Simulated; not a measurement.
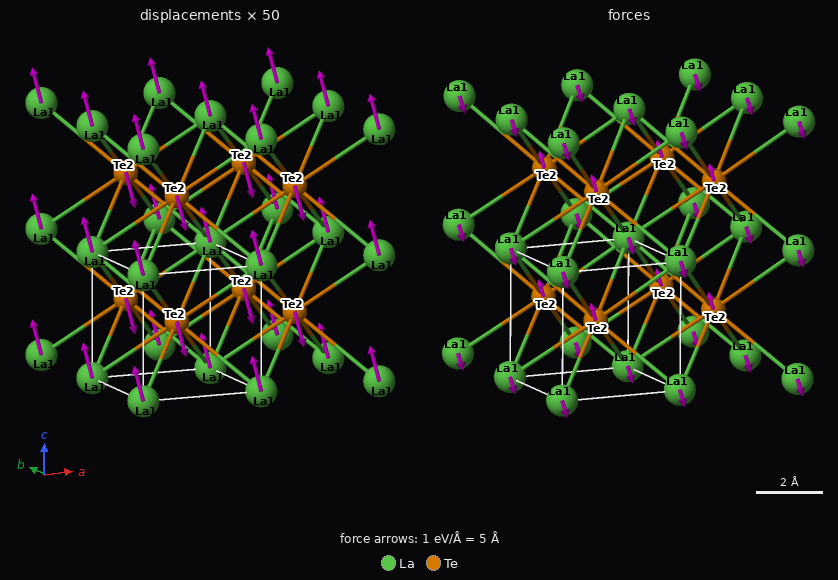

Left: crystalline LaTe (built on the CsCl type), with purple arrows for the displacements applied to it (without the part that the change of the cell carries along). Right: the displaced structure with the computed forces. Besides, the cell is strained by +2.2 % along [1 0 3], +0.7 % along [2 −3 0], −1.6 % along [3 2 −1] (volume +1.3 %). Style: ball-and-stick. Shown: the cell of the calculation, repeated 2 × 2 × 2 with one cell outlined, slightly off an axis.

Computed with an electronic-structure code, DFT PBE, scalar-relativistic, plane waves, PAW. Set-up: plane-wave cutoff 420 eV; k-point mesh 10 × 10 × 10; occupations gaussian; smearing width 0.05 eV; no spin polarisation.

### How do the forces relate to the distortion?

Atoms are displaced by 0.02 Å relative to the cell: La1 0.02 Å along [0 1 2], Te2 0.02 Å along [0 −1 −2]. No relaxation follows. The energy rises by 6.5 meV per atom. Pressure: −0.1 GPa before, −0.7 GPa after. The principal stresses (compression positive) are 0.4 GPa along [3 2 −1], −0.7 GPa along [1 −2 0], −1.8 GPa roughly along [1 0 3]. The largest forces, 0.11 eV/Å, act on La1 and Te2; on La1 it points roughly along [0 −1 −2]. It is metallic before and after. Near-neighbour distances before and after: La–Te 3.411 → 3.360 to 3.475 Å. The space group (tolerance 0.01 Å) goes from Pm-3m (No. 221) to P1 (No. 1). The forces point mostly back against the displacements (cosine −1.00).

Timing: of two timed runs behind this (PBE single point; inputs of 2 atoms), the shorter took 1.7 s of wall time and the longer 26 s, on 2 threads of Arm Neoverse V2. Launch command: `dft run input.yaml --threads 2 --pin off --max-ram 2662MiB --backend cpu --events-out ev --progress --plain --runs-dir out`. The hosts were shared with other jobs. The program was a development build.
